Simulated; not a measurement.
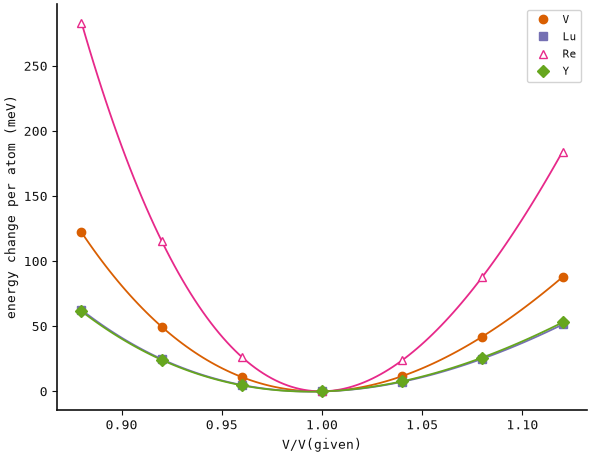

Energy change per atom against V/V(given), with one curve for each element, for Lu, Re, V and Y (all in space group P6_3/mmc (No. 194)).

Settings that differ: V: k mesh 15×15×4; Lu: k mesh 12×12×4; Re: k mesh 14×14×4; Y: k mesh 11×11×3; V(given) differs: V 14.28 Å³/atom, Lu 29.72 Å³/atom, Re 15.53 Å³/atom, Y 33.49 Å³/atom.

The fitted equilibrium volumes, smallest first, are V 14.25, Re 15.52, Lu 29.57, Y 33.29 Å³/atom. The fitted bulk moduli, smallest first, are Y 38, Lu 42, V 160, Re 323 GPa.

Method: plane-wave DFT, scalar-relativistic PAW made under PBE with cores redone for the functional, no dispersion; the given relaxed cell is scaled uniformly, energy at zero smearing counts from the unscaled cell, pressure at the given Fermi-Dirac smearing is positive in compression. Level: BLYP, no spin polarisation.

- wave cutoff: 420 eV
- smearing width: 0.1 eV

Cost: 28 timed runs behind this (BLYP equation of state; inputs of 4 atoms) needed 1.5 to 38 s of wall time each (median 5.1 s), on 2 threads of various Arm Neoverse and Intel Xeon processors (where recorded). Some hosts were shared with other jobs. The program was a development build.
